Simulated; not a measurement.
Single-point calculation of CdHgTe2

System: CdHgTe2 (R3m, 4 atoms in the cell).
Method: DFT, PBEsol, plane waves, PAW, spin-orbit coupling.

The structure was built on a prototype by a generator; it need not be a known phase. The geometry comes from this level: r2SCAN.

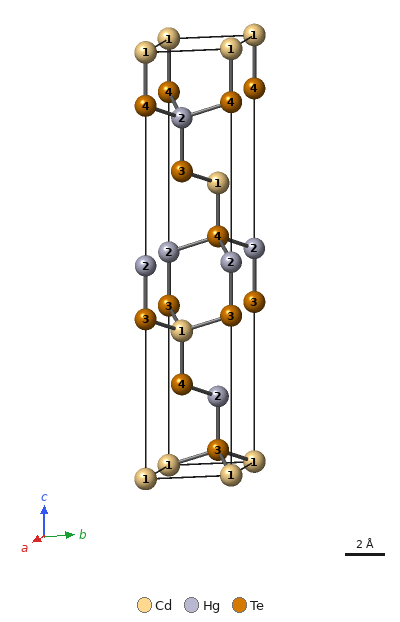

The structure (ball-and-stick view of the cell 3 times as large as that of the calculation, set on its symmetry axes, seen slightly off an axis; atoms are numbered from 1 in the order of the input). An atom can appear more than once, as a periodic image. Near neighbours in the periodic cell (some may lie outside the picture): Cd has 4 Te at 2.84 Å; Hg has 4 Te at 2.85 Å; Te has 3 Cd at 2.84 Å and 1 Hg at 2.85 Å; Te has 1 Cd at 2.84 Å and 3 Hg at 2.85 Å.

## Input file
```yaml
crystal:
  lattice:
    - [2.3233203813, 1.3413696475, 7.5697176049]
    - [-2.3233203813, 1.3413696475, 7.5697176049]
    - [0.0, -2.6827392951, 7.5697176049]
  atoms:
    - { symbol: Cd, position: [1.0003317132, 0.0003317132, 0.0003317132] }
    - { symbol: Hg, position: [0.4999851469, 0.4999851469, 0.4999851469] }
    - { symbol: Te, position: [0.3745431268, 0.3745431268, 0.3745431268] }
    - { symbol: Te, position: [0.875140013, 0.875140013, 0.875140013] }
kpoints:
  mp_grid: { grid: [4, 4, 4] }
hamiltonian:
  xc: pbesol
scf:
  occupations: { method: fermi_dirac, width: 0.02 }
  n_extra_bands: 5
output:
  forces: true
  stress: true
  eigenvalues: true
magnetization:
  spin_orbit: true
```

Hardware: 4 threads of Arm Neoverse V1, 112 GiB of memory available, shared host.

Launch command:
```bash
dft run input.yaml --threads 4 --pin off --max-ram 3686MiB --backend cpu --events-out ev --progress --plain --runs-dir out
```

## What the program printed
```
Error: inconsistent input (magnetization.spin_orbit, magnetization.noncollinear): true requires noncollinear: true — spin–orbit coupling acts on 2-spinor wavefunctions; set both flags
```

## What the run reported

```json
{"quantity": "outcome", "value": "refused by the program"}
{"quantity": "space group (tolerance 0.01 Å)", "value": "R3m (160)"}
```

## What went wrong

Some settings of this run were drawn to be unusual or wrong. The program refused the input: “inconsistent input (magnetization.spin_orbit, magnetization.noncollinear): true requires noncollinear: true — spin–orbit coupling acts on 2-spinor wavefunctions; set both flags”

The run behind this (4 atoms in its input) lasted 0.03 s of wall time on 4 threads of Arm Neoverse V1. The machine was shared, and the program was a development build.
